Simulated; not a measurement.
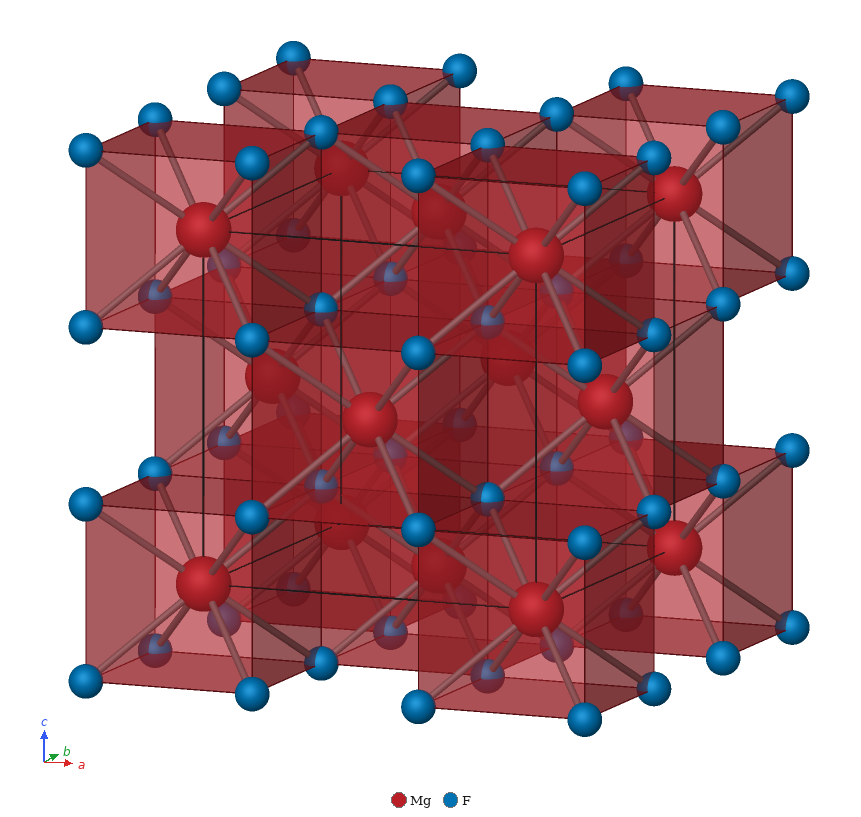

The crystal in a polyhedral representation, seen slightly off an axis. The wireframe shows the conventional unit cell. Some neighbours outside the box are added.

MgF₂, fluorite (CaF₂ type), space group Fm-3m (No. 225), a = 4.923 Å, b = 4.923 Å, c = 4.923 Å, α = 90.00°, β = 90.00°, γ = 90.00°. The structure was taken from a structure type filled with these elements by a generator (whether the compound takes this form wasn't checked). Earlier steps of the study may have refined or changed the cell and positions. It was run through an electronic-structure code as a DFT input.

This one geometry was computed with an electronic-structure code (DFT, plane waves, PAW) at six levels of theory: LC-wPBE, PBE0, HSE06, r2SCAN, LDA and dielectric-dependent PBE0 (fraction 1/eps_inf of PBE). It was relaxed beforehand with r2SCAN.

Q: Which level gives the highest pressure at this volume, and what does that say about its equilibrium volume?

A: Highest: LC-wPBE (1.6 GPa), which points to the largest equilibrium volume. Lowest, with the smallest volume: LDA (-4.8 GPa). Levels within 0.5 GPa of each other can't be told apart.

Q: How does the band gap change with the level of theory?

A: LDA: a gap of 6.18 eV, indirect; r2SCAN: a gap of 7.34 eV, indirect; HSE06: a gap of 8.70 eV, indirect; PBE0: a gap of 9.47 eV, indirect; dielectric-dependent PBE0 (fraction 1/eps_inf of PBE): a gap of 12.11 eV, indirect; LC-wPBE: a gap of 14.42 eV, indirect.

Q: Collect the results in a table.

A:
| level | cutoff (eV) | k-mesh of the run's cell | gap (eV) | pressure (GPa) |
| --- | --- | --- | --- | --- |
| LC-wPBE | 420 | 6×6×6 | 14.42 | 1.6 |
| PBE0 | 420 | 6×6×6 | 9.47 | 0.8 |
| HSE06 | 420 | 6×6×6 | 8.70 | 0.9 |
| r2SCAN | 500 | 10×10×10 | 7.34 | 0.0 |
| LDA | 420 | 10×10×10 | 6.18 | -4.8 |
| dielectric-dependent PBE0 (fraction 1/eps_inf of PBE) | 420 | 6×6×6 | 12.11 | -2.9 |

Gaps are taken on the k-mesh or band path of each run.

Run times: 6 timed runs behind this (inputs of 3 atoms) needed 0.92 to 31 s of wall time each (median 17 s), on 2 threads of Arm Neoverse V1. For example: LDA single point, 0.92 s; r2SCAN single point, 2.3 s; LC-wPBE single point, 12 s; PBE0 single point, 23 s; HSE06 single point, 24 s. Launch command: `dft run input.yaml --threads 2 --pin off --max-ram 2211MiB --backend cpu --events-out ev --progress --plain --runs-dir out`. Each time covers all that its run computed. The hosts were shared, and the program was a development build.
